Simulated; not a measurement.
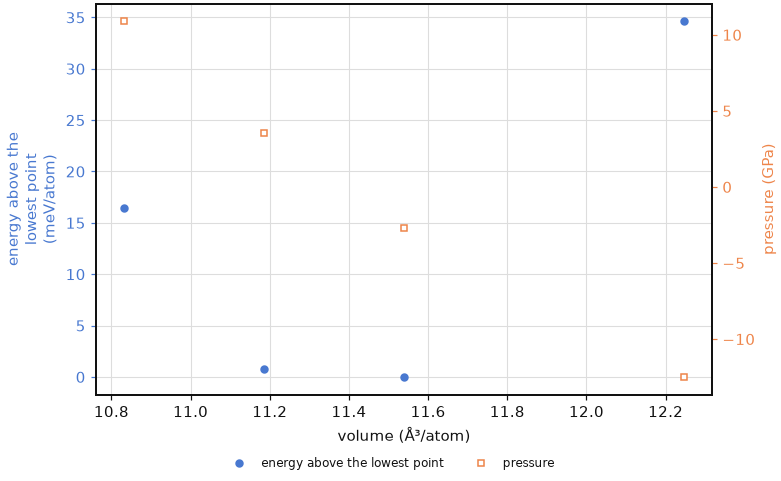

The figure shows the energy above the lowest point and pressure against volume for GaN, space group F-43m (No. 216) (one of a set of cubic test structures, which need not be the stable phase).

How it was computed, with a development build: equation of state of a cubic crystal from periodic Kohn-Sham density functional theory without spin, third-order Birch-Murnaghan fit to the free energies; pressure corrected for the finite basis. Level: HSE06.

structure type zinc blende; atoms in cell 2; space group number 216; lattice centring face-centred primitive; k mesh 4×4×4; occupation method Fermi–Dirac; occupation width 0.05 eV; wave cutoff 700 eV; datasets hard PAW; density tolerance 1e-10 eV; bands 17; density cutoff ratio 4; search for lower states default; exchange singularity regularized.

The point at volume 11.89 Å³/atom is left out of the plot. What does the calculation give there?

```
volume (Å³/atom)  energy above the lowest point (meV/atom)  pressure (GPa)
           11.89                                      11.9            -8.0
```

Keep in mind: cubic model structure, not the ambient form; modest k-mesh, values are not fully converged in k; pseudopotentials made with PBE, not this functional.
